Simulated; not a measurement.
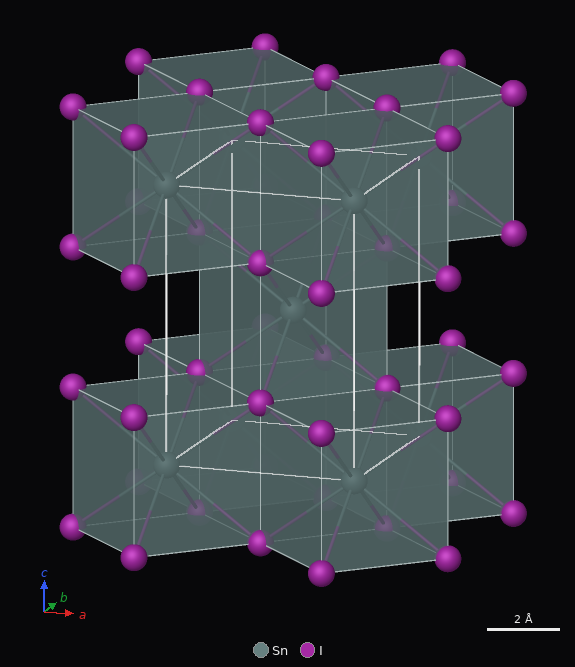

The figure gives a polyhedral picture of the atoms, viewed slightly off an axis. The lines enclose the conventional unit cell; boundary atoms appear with their images. Some atoms of the next cells are drawn as well.

SnI2, space group I4/mmm (No. 139), a = 5.536 Å, b = 5.536 Å, c = 8.049 Å, α = 90.00°, β = 90.00°, γ = 90.00°. Starting structure: a structure type filled with these elements by a generator (whether the compound takes this form wasn't checked). The cell was then strained or its atoms displaced on purpose. It was run through an electronic-structure code as a DFT input.

This one geometry was computed with an electronic-structure code (DFT, plane waves, PAW) at three levels of theory: HSE06, PBE and r2SCAN. It was relaxed with r2SCAN and then strained.

**How does the band gap change with the level of theory?**

PBE: a gap of 1.37 eV, indirect; r2SCAN: a gap of 1.67 eV, indirect; HSE06: a gap of 2.05 eV, indirect.

**Collect the results in a table.**

| level | cutoff (eV) | k-mesh of the run's cell | gap (eV) | pressure (GPa) |
| --- | --- | --- | --- | --- |
| HSE06 | 420 | 4×4×4 | 2.05 | -0.9 |
| PBE | 420 | 6×6×6 | 1.37 | -0.4 |
| r2SCAN | 500 | 6×6×6 | 1.67 | -0.7 |

Gaps are taken on the k-mesh, the band path or extra points of each run.

Wall time of the runs with 3 atoms in the input: PBE single point, 2 s; r2SCAN single point, 4.8 s; HSE06 single point, 49 s. They ran on 4 threads (processor not recorded). Each time covers all that its run computed. The program was a development build.
